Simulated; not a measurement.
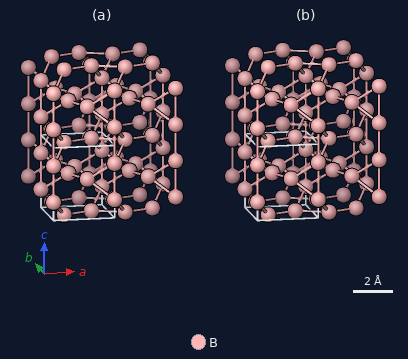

The structure of a crystal of B (a generated structure, set up in P4_2/m) before (left) and after (right) a relaxation, at one scale.

Style: ball-and-stick. Shown: the cell of the calculation, repeated 2 × 2 × 2 with one cell outlined, slightly off an axis.

Method: DFT PBE, scalar-relativistic, plane waves, PAW.

Input
```yaml
crystal:
  lattice:
    - [3.2524608564, 0.0, 0.0]
    - [0.0, 3.2524608564, 0.0]
    - [0.0, 0.0, 3.8749230006]
  atoms:
    - { symbol: B, position: [0.0, 0.0, 0.25] }
    - { symbol: B, position: [0.0, 0.0, 0.75] }
    - { symbol: B, position: [0.6049513054, 0.2550613895, 0.5] }
    - { symbol: B, position: [0.3950486946, 0.7449386105, 0.5] }
    - { symbol: B, position: [0.7449386105, 0.6049513054, 0.0] }
    - { symbol: B, position: [0.2550613895, 0.3950486946, 0.0] }
basis:
  ecutwfc: 420
kpoints:
  mp_grid: { grid: [12, 12, 10] }
hamiltonian:
  xc: pbe
scf:
  occupations: { method: gaussian, width: 0.1 }
output:
  forces: true
  stress: true
  eigenvalues: true
  write_density: true
  write_potential: true
  elf: true
  volumetric_format: npy
relax:
  adjacent_minimum: "off"
  f_tol: 0.01
  max_steps: 80
  cell: { stress_tol: 0.05 }
```

Run as
```bash
dft run input.yaml --threads 1 --pin off --max-ram 2560MiB --backend cpu --events-out ev --progress --plain --runs-dir out
```

> What changed between the two?

Over 3 accepted moves (4 points after the start) the energy falls by 2.6 meV per atom. The largest force component goes from 0.05 to 0.0066 eV/Å. The pressure goes from 0.80 to 0.02 GPa. At 1 point the geometry stayed and the basis and grid were re-selected for the new cell (energy shift of 0.2 meV per atom at most each time). No atom moves by more than 0.005 Å relative to the cell. The volume changes by +0.9 %, with a = b 3.252 → 3.240 Å (−0.4 %), c 3.875 → 3.939 Å (+1.7 %). Some distances before and after: B1–B2 1.937 → 1.970 Å, B3–B4 1.733 → 1.725 Å. The space group stays P4_2/m (No. 84).

Timing: the PBE cell relaxation behind this (6 atoms in its input) took 1.7 min of wall time on one thread of Intel Xeon at 2.5 GHz (Skylake/Cascade Lake), with a peak memory of 0.44 GiB. The host was shared, and the program was a development build.
